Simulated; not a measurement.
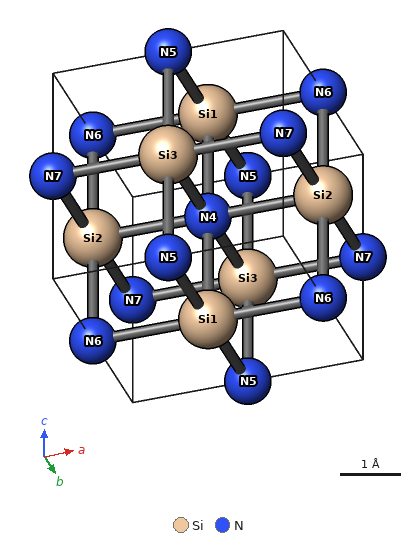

The structure (ball-and-stick view of the cell of the calculation, seen at an oblique angle; atoms are numbered from 1 in the order of the input). An atom can appear more than once, as a periodic image. Near neighbours in the periodic cell (some may lie outside the picture): Si has 6 N at 2.06 Å; N has 6 Si at 2.06 Å; N has 4 Si at 2.06 Å.

**Si3N4: a changed input and its effect**

System: Si3N4 (Pm-3m, 7 atoms in the cell).
Method of the first run: DFT PBE, scalar-relativistic, plane waves, PAW, spin-polarised.

The structure was made by a generator, so it may or may not be a known phase. Text and figures count atoms from 1; the logs count them from 0 in places.

### The input, the first run
```yaml
crystal:
  lattice:
    - [4.12532088, 0.0, 0.0]
    - [0.0, 4.12532088, 0.0]
    - [0.0, 0.0, 4.12532088]
  atoms:
    - { symbol: Si, position: [0.5, 0.5, 0.0] }
    - { symbol: Si, position: [0.0, 0.5, 0.5] }
    - { symbol: Si, position: [0.5, 0.0, 0.5] }
    - { symbol: "N", position: [0.5, 0.5, 0.5], spin: 1.0 }
    - { symbol: "N", position: [0.5, 0.0, 0.0], spin: 1.0 }
    - { symbol: "N", position: [0.0, 0.5, 0.0], spin: 1.0 }
    - { symbol: "N", position: [0.0, 0.0, 0.5], spin: 1.0 }
basis:
  ecutwfc: 420
kpoints:
  mp_grid: { grid: [4, 4, 4] }
hamiltonian:
  xc: pbe
scf:
  occupations: { method: gaussian, width: 0.1 }
  lower_state_search: "off"
output:
  forces: true
  stress: true
  eigenvalues: true
  populations: true
magnetization:
  spin_polarized: true
```

Command:
```bash
dft run input.yaml --threads 1 --pin off --max-ram 2560MiB --backend cpu --events-out ev --progress --plain --runs-dir out
```

Hardware: 1 thread of Intel Xeon (Granite Rapids), 16 GiB of memory available, shared host.

### Output, shortened to warnings, some set-up lines, iterations and results (the first run)
```
WARN: the starting moments were not kept: the SCF closed with an absolute magnetisation of 1.4e-6 μB, where they sum to 4 μB in size (4 sites). That is at most 0.1 of that sum. Measured as dr2_m measures the in/out step, that magnetisation stands 1.5e-13 eV from none, at or under the dr2_threshold of 1.0e-7 eV: it is no larger than a step whose dr2_m would equal this threshold. The system may …
Basis set: ecut = 420 eV, 1357 PW (Γ), exchange–correlation on 60×60×60 points (8 copies of the dense FFT grid, shifted against one another)
Symmetry: 48 space group operations
k-points: 10 of 64
Initial density: superposition of atomic densities (chi_scale 0.1, normalization cell, long waves kept (reshape's long-wave potential 0.02 eV rms))
[...]
SCF iter   1: F=—  HF=-3443.144150 eV  |F-HF|=—  |Δ(HF+E_count)|=         —  Δρ=9.57e-2 (↑4.09e-2 ↓9.57e-2)  dr2=1.08e1  dr2_m=1.52e0  M=0.262 μB ∫|m|=0.943 μB  β_m=0.30  …
SCF iter   2: F=—  HF=-3441.419114 eV  |F-HF|=—  |Δ(HF+E_count)|=    1.73e0  Δρ=5.06e-2 (↑3.22e-2 ↓5.06e-2)  dr2=2.08e0  dr2_m=7.28e-1  M=0.364 μB ∫|m|=0.907 μB  β_m=0.30  …
SCF iter   3: F=—  HF=-3441.234926 eV  |F-HF|=—  |Δ(HF+E_count)|=   1.84e-1  Δρ=3.04e-2 (↑3.04e-2 ↓2.42e-2)  dr2=2.60e-1  dr2_m=3.61e-1  M=0.467 μB ∫|m|=0.861 μB  β_m=0.30  …
SCF iter   4: F=—  HF=-3441.319869 eV  |F-HF|=—  |Δ(HF+E_count)|=   8.49e-2  Δρ=1.87e-2 (↑1.87e-2 ↓1.73e-2)  dr2=3.55e-2  dr2_m=1.99e-1  M=0.440 μB ∫|m|=0.762 μB  β_m=0.30  …
SCF iter   5: F=—  HF=-3441.376098 eV  |F-HF|=—  |Δ(HF+E_count)|=   5.62e-2  Δρ=1.46e-2 (↑1.46e-2 ↓1.30e-2)  dr2=4.74e-3  dr2_m=1.21e-1  M=0.375 μB ∫|m|=0.668 μB  β_m=0.30  …
[... 8 lines ...]
SCF iter  14: F=—  HF=-3441.488013 eV  |F-HF|=—  |Δ(HF+E_count)|=   2.22e-7  Δρ=8.85e-6 (↑6.06e-6 ↓8.85e-6)  dr2=1.06e-7  dr2_m=1.88e-8  M=-0.000 μB ∫|m|=0.000 μB  β_m=0.96  …
SCF iter  15: F=-3441.488013 eV  HF=-3441.488013 eV  |F-HF|=2.92e-9  |Δ(HF+E_count)|=   5.13e-8  Δρ=2.33e-6 (↑2.33e-6 ↓2.10e-6)  dr2=1.65e-8  dr2_m=1.29e-9  M=0.000 μB …
SCF iter  16: F=-3441.488013 eV  HF=-3441.488013 eV  |F-HF|=1.38e-10  |Δ(HF+E_count)|=   6.02e-9  Δρ=6.19e-7 (↑6.19e-7 ↓2.65e-7)  dr2=2.53e-10  dr2_m=4.60e-11  M=0.000 μB …
SCF iter  17: F=-3441.488013 eV  HF=-3441.488013 eV  |F-HF|=9.09e-13  |Δ(HF+E_count)|=  2.73e-11  Δρ=5.55e-8 (↑4.49e-8 ↓5.55e-8)  dr2=4.70e-12  dr2_m=9.03e-13  M=0.000 μB …
SCF 1 converged in 17 iterations: F = -3441.488013 eV  dr2 = 4.70e-12
SCF converged after 17 iterations
Magnetization: 0.0000 μB (16.0000 up, 16.0000 down)
Absolute magnetization: 0.0000 μB (∫|ρ↑−ρ↓|, with the PAW one-centre terms)
Spin contamination: 0.0000 ħ² per cell (⟨S²⟩ above its minimum at these occupations)
Per-site moments (μB) at R_I (Å): [(2.0442964094871642e-7, 0.8508474315000002), (2.0442964092972515e-7, 0.8508474315000002), (2.0442964088319967e-7, 0.8508474315000002), (-1.8669063099760437e-8, 0.8508474315000002), (-1.3737908364790145e-8, 0.8508474315000002), (-1.3737908346993783e-8, …
Free energy (F): -3441.488013 eV
Harris-Foulkes:  -3441.488013 eV  (|F-HF|=9.09e-13)
Internal energy: -3441.479384 eV  (E = F + TS)
E sigma→0 (E₀):  -3441.483698 eV
Entropy (-TS):   -0.008629 eV (-1.233 meV/atom)
Fermi energy:    10.032784 eV
--- Per-component energies (eV) ---
  E_band       = 78.453614
  E_kinetic    = 636.544179
  E_local      = -747.438555  (includes V_loc(G=0)·N_el)
  E_nonlocal   = 246.937335
  E_hartree    = 232.561465
  E_xc         = -403.199619
  E_vxc        = -443.002958  (∫ρ·V_xc dr)
  E_paw        = -2043.184548  (= ΣΔE_a)
  E_vpaw       = -79.709718  (= ΣTr[D̂ρ^β])
  E_aug_tail   = 0.000410  (compensation charges beyond the density's cutoff)
  E_ewald      = -1363.700050
  E_smearing   = -0.008629  (= −TS)
  E_closure    = 0.000000  (closes the sum)
  Σ components = -3441.488013   (vs F -3441.488013, Δ=0.00e0)
--- Forces (eV/Å), atoms counted from 1 ---
  atom   1  Si    -0.00000000    -0.00000000    -0.00000000
  atom   2  Si     0.00000000     0.00000000     0.00000000
  atom   3  Si    -0.00000000    -0.00000000    -0.00000000
  atom   4  N      0.00000000     0.00000000    -0.00000000
  atom   5  N     -0.00000000    -0.00000000    -0.00000000
  atom   6  N      0.00000000    -0.00000000     0.00000000
  atom   7  N      0.00000000    -0.00000000     0.00000000
  max |Σ_I F_I| component: 2.31e-29 eV/Å
--- Stress (GPa, compression-positive) ---
      -35.215100       0.000000       0.000000
        0.000000     -35.215100       0.000000
        0.000000       0.000000     -35.215100
  P = ⅓ Tr σ = -35.2151 GPa (-352.151 kbar)
--- Löwdin populations: 7 sites ---
  site symbol       q [e]    m [muB]
     0     Si      2.8193     0.0000
     1     Si      2.8193     0.0000
     2     Si      2.8193     0.0000
     3      N      5.8192    -0.0000
     4      N      5.7659    -0.0000
     5      N      5.7659    -0.0000
     6      N      5.7659    -0.0000
  spilling = 0.013290 (of n_electrons = 32.000000)
```

The input of the second run differs as follows (lines with − go, lines with + come):
```diff
-    - [4.12532088, 0.0, 0.0]
-    - [0.0, 4.12532088, 0.0]
-    - [0.0, 0.0, 4.12532088]
+    - [3.823670956, 0.0, 0.0]
+    - [0.0, 3.823670956, 0.0]
+    - [0.0, 0.0, 3.823670956]
```

What does this change do to the results?

With the same functional and potentials, the second run lies 277.1 meV per atom lower. The pressure goes from −35.22 to −0.01 GPa. The volume per atom goes from 10.03 to 7.99 Å³. The SCF takes 15 iterations against 17. The plane waves at Γ go from 1357 to 1045.

### Output, shortened to warnings, some set-up lines, iterations and results (the second run)
```
WARN: the starting moments were not kept: the SCF closed with an absolute magnetisation of 7.0e-6 μB, where they sum to 4 μB in size (4 sites). That is at most 0.1 of that sum. Measured as dr2_m measures the in/out step, that magnetisation stands 8.3e-12 eV from none, at or under the dr2_threshold of 1.0e-7 eV: it is no larger than a step whose dr2_m would equal this threshold. The system may …
Basis set: ecut = 420 eV, 1045 PW (Γ), exchange–correlation on 54×54×54 points (8 copies of the dense FFT grid, shifted against one another)
Symmetry: 48 space group operations
k-points: 10 of 64
Initial density: superposition of atomic densities (chi_scale 0.1, normalization cell, long waves kept (reshape's long-wave potential 0.01 eV rms))
[...]
SCF iter   1: F=—  HF=-3446.046702 eV  |F-HF|=—  |Δ(HF+E_count)|=         —  Δρ=1.25e-1 (↑5.06e-2 ↓1.25e-1)  dr2=1.31e1  dr2_m=1.82e0  M=0.051 μB ∫|m|=0.689 μB  β_m=0.30  …
SCF iter   2: F=—  HF=-3444.041723 eV  |F-HF|=—  |Δ(HF+E_count)|=    2.00e0  Δρ=7.65e-2 (↑3.56e-2 ↓7.65e-2)  dr2=4.28e0  dr2_m=9.16e-1  M=0.063 μB ∫|m|=0.575 μB  β_m=0.30  …
SCF iter   3: F=—  HF=-3443.197515 eV  |F-HF|=—  |Δ(HF+E_count)|=   8.44e-1  Δρ=3.71e-2 (↑3.71e-2 ↓3.03e-2)  dr2=2.68e-1  dr2_m=4.45e-1  M=0.176 μB ∫|m|=0.498 μB  β_m=0.30  …
SCF iter   4: F=—  HF=-3443.279964 eV  |F-HF|=—  |Δ(HF+E_count)|=   8.24e-2  Δρ=2.21e-2 (↑2.19e-2 ↓2.21e-2)  dr2=1.98e-2  dr2_m=2.43e-1  M=0.141 μB ∫|m|=0.408 μB  β_m=0.30  …
SCF iter   5: F=—  HF=-3443.343256 eV  |F-HF|=—  |Δ(HF+E_count)|=   6.33e-2  Δρ=1.64e-2 (↑1.64e-2 ↓1.61e-2)  dr2=2.11e-3  dr2_m=1.35e-1  M=0.127 μB ∫|m|=0.342 μB  β_m=0.30  …
[... 6 lines ...]
SCF iter  12: F=—  HF=-3443.427386 eV  |F-HF|=—  |Δ(HF+E_count)|=   2.43e-4  Δρ=7.96e-5 (↑3.12e-5 ↓7.96e-5)  dr2=3.90e-6  dr2_m=8.38e-7  M=0.001 μB ∫|m|=0.001 μB  β_m=0.76  …
SCF iter  13: F=—  HF=-3443.427386 eV  |F-HF|=—  |Δ(HF+E_count)|=   2.73e-7  Δρ=2.26e-5 (↑2.26e-5 ↓2.02e-5)  dr2=7.23e-8  dr2_m=2.09e-7  M=0.000 μB ∫|m|=0.001 μB  β_m=0.88  …
SCF iter  14: F=-3443.427386 eV  HF=-3443.427386 eV  |F-HF|=4.84e-10  |Δ(HF+E_count)|=   2.99e-7  Δρ=2.22e-6 (↑2.22e-6 ↓1.68e-6)  dr2=1.82e-9  dr2_m=1.38e-9  M=-0.000 μB …
SCF iter  15: F=-3443.427386 eV  HF=-3443.427386 eV  |F-HF|=2.05e-11  |Δ(HF+E_count)|=   2.03e-9  Δρ=2.25e-7 (↑2.12e-7 ↓2.25e-7)  dr2=1.11e-11  dr2_m=1.82e-11  M=-0.000 μB …
SCF 1 converged in 15 iterations: F = -3443.427386 eV  dr2 = 1.11e-11
SCF converged after 15 iterations
Magnetization: -0.0000 μB (16.0000 up, 16.0000 down)
Absolute magnetization: 0.0000 μB (∫|ρ↑−ρ↓|, with the PAW one-centre terms)
Spin contamination: 0.0000 ħ² per cell (⟨S²⟩ above its minimum at these occupations)
Per-site moments (μB) at R_I (Å): [(3.299364941169722e-7, 0.788632134675), (3.299364941129608e-7, 0.788632134675), (3.2993649397076285e-7, 0.788632134675), (-1.0503802506778088e-6, 0.788632134675), (-9.88197135210462e-7, 0.788632134675), (-9.881971351796296e-7, 0.788632134675), …
Free energy (F): -3443.427386 eV
Harris-Foulkes:  -3443.427386 eV  (|F-HF|=2.05e-11)
Internal energy: -3443.423397 eV  (E = F + TS)
E sigma→0 (E₀):  -3443.425392 eV
Entropy (-TS):   -0.003989 eV (-0.570 meV/atom)
Fermi energy:    14.250795 eV
--- Per-component energies (eV) ---
  E_band       = 159.389129
  E_kinetic    = 681.034484
  E_local      = -650.658076  (includes V_loc(G=0)·N_el)
  E_nonlocal   = 248.472809
  E_hartree    = 212.409058
  E_xc         = -415.202165
  E_vxc        = -459.185067  (∫ρ·V_xc dr)
  E_paw        = -2048.197395  (= ΣΔE_a)
  E_vpaw       = -85.093570  (= ΣTr[D̂ρ^β])
  E_aug_tail   = 0.000422  (compensation charges beyond the density's cutoff)
  E_ewald      = -1471.282534
  E_smearing   = -0.003989  (= −TS)
  E_closure    = -0.000000  (closes the sum)
  Σ components = -3443.427386   (vs F -3443.427386, Δ=0.00e0)
--- Forces (eV/Å), atoms counted from 1 ---
  atom   1  Si     0.00000000    -0.00000000     0.00000000
  atom   2  Si     0.00000000     0.00000000     0.00000000
  atom   3  Si     0.00000000     0.00000000     0.00000000
  atom   4  N      0.00000000     0.00000000     0.00000000
  atom   5  N     -0.00000000    -0.00000000     0.00000000
  atom   6  N      0.00000000     0.00000000     0.00000000
  atom   7  N      0.00000000    -0.00000000    -0.00000000
  max |Σ_I F_I| component: 2.76e-29 eV/Å
--- Stress (GPa, compression-positive) ---
       -0.010450       0.000000      -0.000000
        0.000000      -0.010450       0.000000
        0.000000       0.000000      -0.010450
  P = ⅓ Tr σ = -0.0104 GPa (-0.104 kbar)
--- Löwdin populations: 7 sites ---
  site symbol       q [e]    m [muB]
     0     Si      2.6567     0.0000
     1     Si      2.6567     0.0000
     2     Si      2.6567     0.0000
     3      N      5.8886    -0.0000
     4      N      5.8747    -0.0000
     5      N      5.8747    -0.0000
     6      N      5.8747    -0.0000
  spilling = 0.016166 (of n_electrons = 32.000000)
```

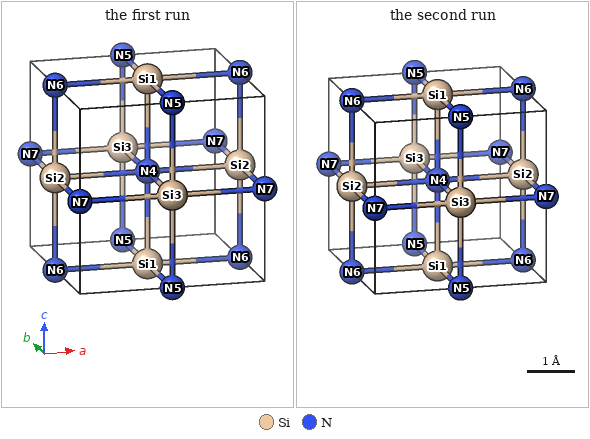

The two input geometries at one scale (ball-and-stick view of the cell of the calculation, seen slightly off an axis). No atom moves by more than 0.005 Å relative to the cell. The drawn cell changes as follows: a = b = c 4.125 → 3.824 Å (−7.3 %); the volume changes by −20.4 %. Among the contacts that change: Si1–N4 2.063 → 1.912 Å.

### The two runs side by side

| quantity | the first run | the second run |
| --- | --- | --- |
| outcome | converged | converged |
| free energy per atom (eV) | −491.6411 | −491.9182 |
| energy per atom, smearing taken to zero (eV) | −491.6405 | −491.9179 |
| gap on the mesh (eV) | 0.00 | 0.00 |
| net moment of the cell (μB) | 0.00 | 0.00 |
| absolute moment of the cell (μB) | 0.00 | 0.00 |
| pressure (GPa) | −35.22 | −0.01 |
| volume per atom (Å³) | 10.03 | 7.99 |
| largest force (eV/Å) | 0.000 | 0.000 |
| SCF iterations | 17 | 15 |
| irreducible k-points | 10 | 10 |
| plane waves at Γ | 1357 | 1045 |
| wall time (shared host) | 2.2 s | 1.8 s |

For both runs: Warnings: starting moments were lost or changed. For the first run: The cell is under a tension of 35 GPa at this level, so it is not at its volume of zero pressure.
